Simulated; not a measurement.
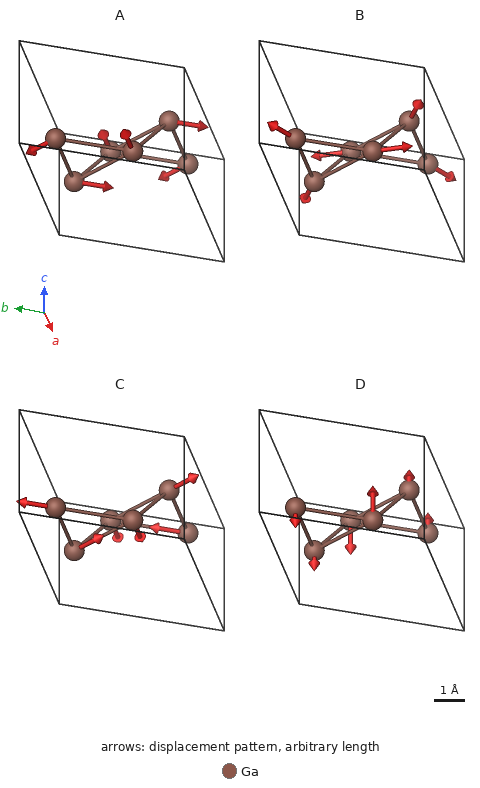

Four optical modes of solid Ga (a generated structure) at the zone centre, in no order (one member of each degenerate set). The red arrows give the relative displacements of the atoms. The picture is a ball-and-stick view of the cell of the calculation, seen from a free direction.

Theory: DFT PBE, scalar-relativistic, plane waves, PAW. (plane-wave cutoff 420 eV; k-point mesh 6 × 6 × 10; occupations fermi dirac; smearing width 0.15 eV; no spin polarisation)

The frequencies depend somewhat on the k-mesh and the smearing.

Question: Rank the modes by frequency, softest first.

Answer: D (66 cm⁻¹), A (97 cm⁻¹), C (129 cm⁻¹), B (191 cm⁻¹). D, E₁g: All motion is along c; atoms of one kind move against one another, with no net shift of their sublattice. A, B₁u: Atoms of one kind move against one another, with no net shift of their sublattice. C, E₁u: Atoms of one kind move against one another, with no net shift of their sublattice. B, A₁g: Atoms of one kind move against one another, with no net shift of their sublattice. Not drawn: 1 imaginary level (28i cm⁻¹), so the structure is unstable. The crystal is metallic in this run.

The PBE phonon run behind this took 7.4 min on one thread of Arm Neoverse V1, with a peak memory of 1.7 GiB. Launch command: `dft run input.yaml --threads 1 --pin off --max-ram 2560MiB --backend cpu --events-out ev --progress --plain --runs-dir out`. The host was shared, so the time is rough. The program was a development build.
